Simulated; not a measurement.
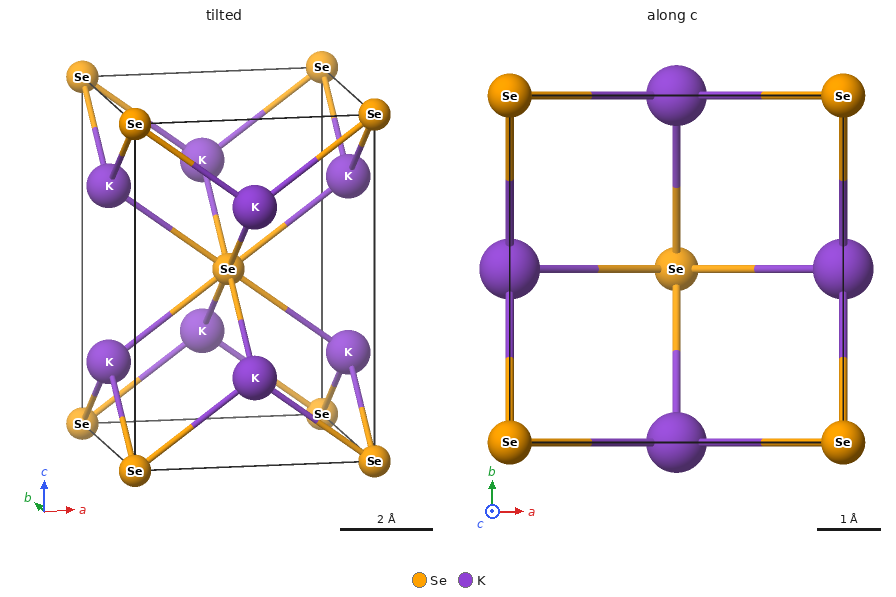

The image is a ball-and-stick drawing of a crystal, viewed slightly off an axis and along the c axis. The frame is the conventional unit cell; atoms at its boundary are shown with their periodic copies.

K2Se, space group Immm (No. 71), a = 5.324 Å, b = 5.539 Å, c = 7.681 Å, α = 90.00°, β = 90.00°, γ = 90.00°. The structure was taken from a structure type filled with these elements by a generator (whether the compound takes this form wasn't checked). The cell was then strained or its atoms displaced on purpose. It was the input of a calculation with the program.

This one geometry was computed with an electronic-structure code (DFT, plane waves, PAW) at three levels of theory: r2SCAN, HSE06 and PBE. It was relaxed with r2SCAN and then strained.

Question: How does the band gap change with the level of theory?

Answer: PBE: a gap of 2.11 eV, indirect; r2SCAN: a gap of 2.50 eV, indirect; HSE06: a gap of 2.96 eV, indirect.

Question: Collect the results in a table.

Answer:
| level | cutoff (eV) | k-mesh of the run's cell | gap (eV) | pressure (GPa) |
| --- | --- | --- | --- | --- |
| r2SCAN | 500 | 6×6×6 | 2.50 | 0.0 |
| HSE06 | 420 | 4×4×4 | 2.96 | 0.2 |
| PBE | 420 | 6×6×6 | 2.11 | 0.4 |

Gaps are taken on the k-mesh or band path of each run.

Wall-clock times with 3 atoms in the input: PBE single point, 2.7 s; r2SCAN single point, 6 s; HSE06 single point, 41 s. They ran on 4 threads (processor not recorded). Each time covers all that its run computed. The program was a development build.
